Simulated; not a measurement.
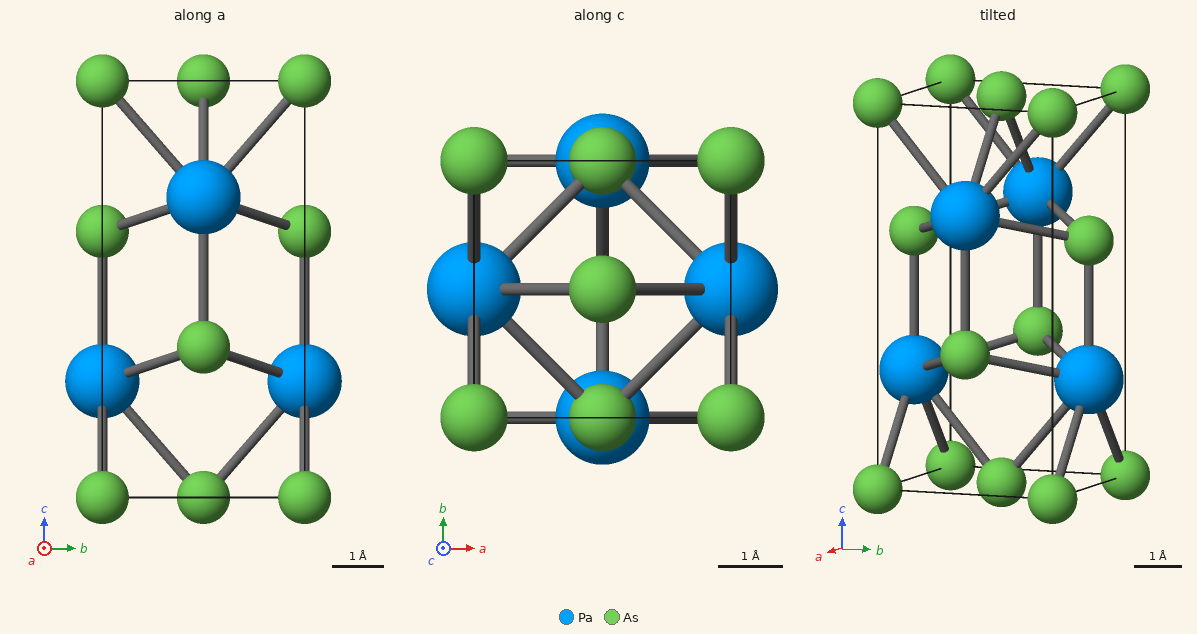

The figure gives a ball-and-stick picture of the atoms, viewed along the a axis, along the c axis and slightly off an axis. Atoms at the boundary of the conventional unit cell (the box) are drawn once for each face, edge or corner they touch. Cell: a = 4.036 Å, b = 4.036 Å, c = 8.307 Å, α = 90.00°, β = 90.00°, γ = 90.00°.

Description:

The solid is PaAs2. The lattice is primitive tetragonal and the space group P4/nmm (No. 129). One cell contains 2 Pa, 4 As, 6 atoms in all. Each Pa has nine As at about 2.9 to 3.1 Å. The bonds build a three-dimensional framework.

The structure was taken from a structure type known for this compound. It was relaxed at fixed volume with the program, DFT PBE+U, scalar-relativistic, plane waves, PAW.

Time and hardware: the PBE+U fixed-volume relaxation behind this (6 atoms in its input) needed 34 s of wall time on 4 threads of Intel Xeon 6975P-C (Granite Rapids), with a peak memory of 0.93 GiB. The host was shared with other jobs. The program was a development build.
